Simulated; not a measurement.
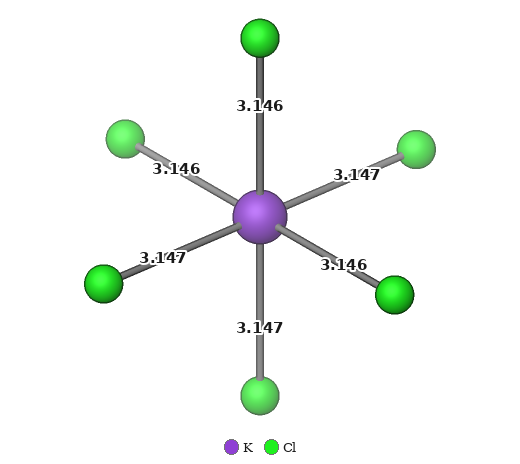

The surroundings of site K1 (at 0.000, 0.250, 0.750) in KCl, with bond lengths in Å.

Source of the atomic positions: the geometry relaxed with DFT, PAW plane waves, r2scan; the starting structure was generated, so it need not be a known form of this composition.

```
CELL_PARAMETERS angstrom
6.29206 0.00000 0.00000
0.00000 6.29312 0.00000
-0.00351 0.00000 6.29480
ATOMIC_POSITIONS crystal
K 0.00000 0.24971 0.75000
K 0.00000 0.75029 0.25000
Cl 0.00000 0.25036 0.25000
Cl 0.00000 0.74964 0.75000
K 0.50000 0.74971 0.75000
K 0.50000 0.25029 0.25000
Cl 0.50000 0.75036 0.25000
Cl 0.50000 0.24964 0.75000
```

Bond valence s = exp((R0 − d)/b), R0 fitted to published crystal structures with b = 0.37 Å; R0 in Å: K+–Cl 2.509.

Calculate the bond-valence sum of K1 from the bonds drawn.

3 × 0.179 + 3 × 0.178 = 1.07 v.u., against a formal valence of 1: a close match.

And over the whole structure?

| site | x, y, z | formal valence | bond-valence sum | difference |
| --- | --- | --- | --- | --- |
| K1 | 0.000, 0.250, 0.750 | +1 | 1.07 | 0.07 |
| Cl1 | 0.000, 0.250, 0.250 | −1 | 1.07 | 0.07 |

These sums include all anions within 5 Å. The global instability index (root mean square of the differences over all atoms) is 0.07 v.u.: little strain.

The run behind this (4 atoms in its input) took 77 s of wall time on 2 threads of Arm Neoverse V1, with a peak memory of 0.61 GiB. Launch command: `dft run input.yaml --threads 2 --pin off --max-ram 2560MiB --backend cpu --events-out ev --progress --plain --runs-dir out`. The host was shared, and the program was a development build.
